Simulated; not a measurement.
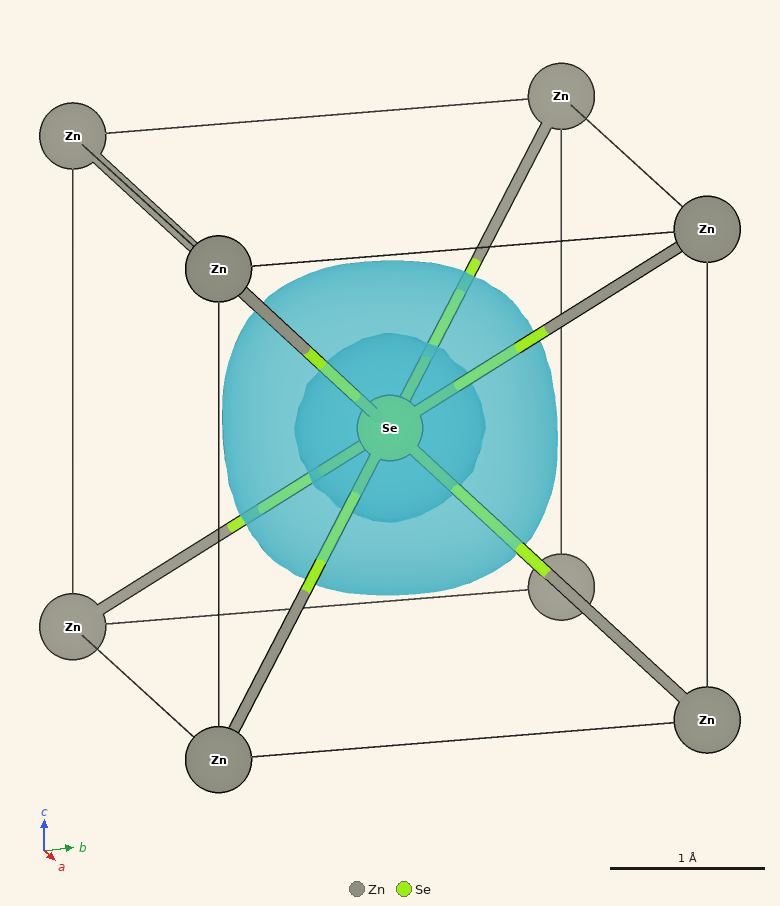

Figure 1: ZnSe. Isosurface of the ELF at 0.7 (cyan), seen slightly off an axis. Only the valence region is drawn (cores and ρ < 0.01 e/Å³ removed). Sticks mark near contacts.

Space group Pm-3m; started from the CsCl prototype, which need not be the ambient phase.

The calculation used DFT, r2SCAN, plane waves, PAW.

In a PAW calculation such maps are meaningful between the atoms, not at the nuclei.

```
CELL_PARAMETERS angstrom
3.32515 0.00000 0.00000
0.00000 3.32515 0.00000
0.00000 0.00000 3.32515
ATOMIC_POSITIONS crystal
Zn 0.00000 0.00000 0.00000
Se 0.50000 0.50000 0.50000
```

> Identify the bonds, lone pairs and shells in this picture.

The ELF exceeds this value in one region wrapped around Se (its valence shell), counted in one cell of 2 atoms. Any copies at cell faces, edges or corners count once.

Values along some short contacts:
Zn–Se (2.88 Å): the ELF is about 0.40 at the midpoint and 0.15 at its lowest between the atoms.

The r2SCAN relaxation behind this (2 atoms in its input) took 7.2 s of wall time on 2 threads of Arm Neoverse V2, with a peak memory of 0.41 GiB. The host was shared with other jobs. The program was a development build.
